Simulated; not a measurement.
# AlGaN$_{2}$: what the fields show

```cif
data_structure
_symmetry_space_group_name_H-M 'P 1'
_symmetry_Int_Tables_number 1
_cell_length_a 4.4315
_cell_length_b 4.4315
_cell_length_c 8.8710
_cell_angle_alpha 90.000
_cell_angle_beta 90.000
_cell_angle_gamma 90.000
_cell_volume 174.21
loop_
_atom_site_label
_atom_site_type_symbol
_atom_site_fract_x
_atom_site_fract_y
_atom_site_fract_z
_atom_site_occupancy
Al1 Al 0.00000 0.00000 0.00000 1
Al2 Al 0.50000 0.50000 0.50000 1
N1 N 0.23742 0.25000 0.12500 1
N2 N 0.73742 0.75000 0.62500 1
Al3 Al 0.00000 0.50000 0.25000 1
Al4 Al 0.50000 0.00000 0.75000 1
N3 N 0.25000 0.73742 0.37500 1
N4 N 0.75000 0.23742 0.87500 1
Ga1 Ga 0.00000 0.00000 0.50000 1
Ga2 Ga 0.50000 0.50000 0.00000 1
N5 N 0.26258 0.25000 0.62500 1
N6 N 0.76258 0.75000 0.12500 1
Ga3 Ga 0.50000 0.00000 0.25000 1
Ga4 Ga 0.00000 0.50000 0.75000 1
N7 N 0.75000 0.26258 0.37500 1
N8 N 0.25000 0.76258 0.87500 1
```

Space group I-42d; started from the ordered alloy on zincblende lattice prototype, which need not be the ambient phase.

Level of theory: DFT, PBE0, plane waves, PAW.

Core electrons are frozen (PAW), and the valence fields are smoothed inside the atomic spheres.

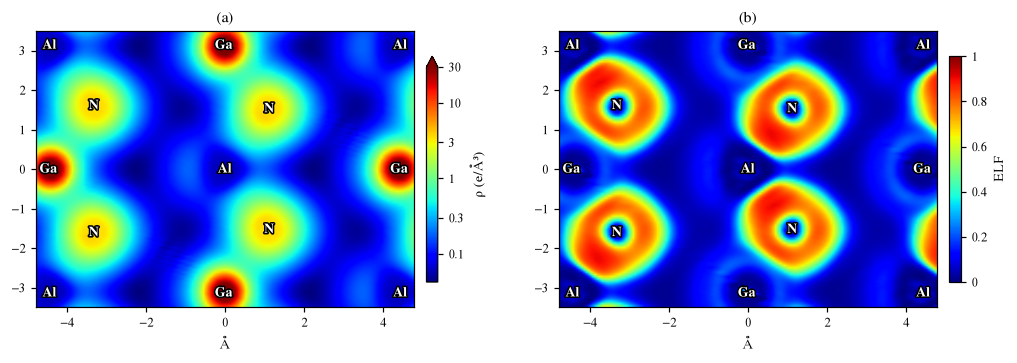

Figure 1. (a) valence electron density; (b) electron localisation function on the (11̄0) plane of the conventional cell.

### Read the bonding off the picture.

- Atoms in the plane: Al, N and Ga.
- Al–N (1.89 Å): ρ is about 0.7 e/Å³ halfway; the ELF peaks at about 0.90 between the atoms, as expected for a shared but strongly polarised pair.
- Ga–N (1.95 Å): ρ at the midpoint is about 0.74 e/Å³; the ELF peaks at about 0.85 in the valence shell of N, 0.7 Å from its nucleus, and is about 0.45 at the midpoint.
- Between the atoms the lowest density in this plane is 0.04 e/Å³.

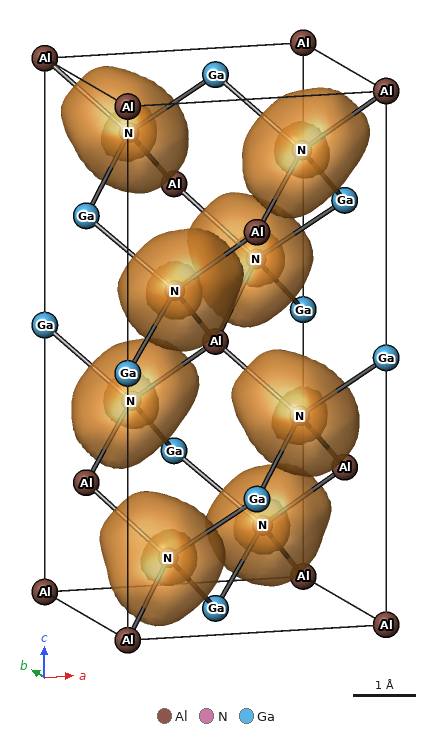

Figure 2. Isosurface of the ELF at 0.7 (orange), seen slightly off an axis. Core shells and regions of very low density are left out. Sticks mark near contacts.

### Identify the bonds, lone pairs and shells in this picture.

At this value the surface marks out eight regions on N in which the atom's valence shell and bonds are merged, counted in one cell of 16 atoms. Regions shared between cells count once.

### Does the calculation give a band gap?

It is gapped, with a Kohn–Sham gap of 4.9 eV at the computed k-points, an upper bound to the gap of this method.

Cost: the PBE0 single point behind this (8 atoms in its input) needed 81 s (wall time) on one NVIDIA H100 GPU, with 2 threads of AMD EPYC 7R13 (Zen 3). The host was shared, and the program was a development build.
